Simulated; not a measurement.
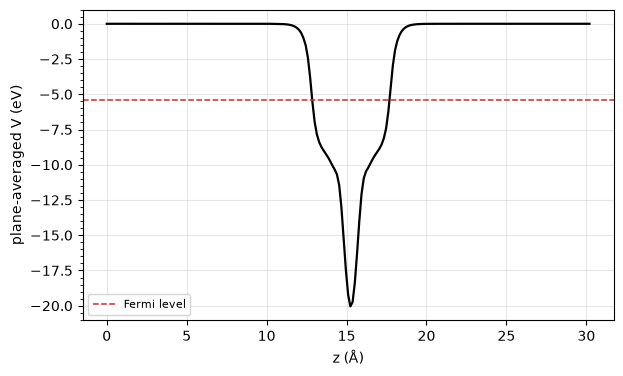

Figure. TaSe₂. Plane average of the electrostatic potential energy of an electron across the slab.

A structure generated by program, which may or may not match a known phase; computed without spin polarisation.

Method: DFT PBE, scalar-relativistic, plane waves, PAW.

Read off the work function of this surface.

The potential is flat in the vacuum, 5.38 eV above the Fermi level; this is the work function, the same on both faces.

How thick is the slab, and how wide the vacuum?

The outermost nuclei are 3.4 Å apart, in 3 atomic planes; the rest of the cell's height, 27.0 Å, is vacuum.

Time and hardware: the PBE cell relaxation behind this (3 atoms in its input) took 85 s of wall time on one thread of Arm Neoverse V2, with a peak memory of 0.61 GiB. The host was shared, and the program was a development build.
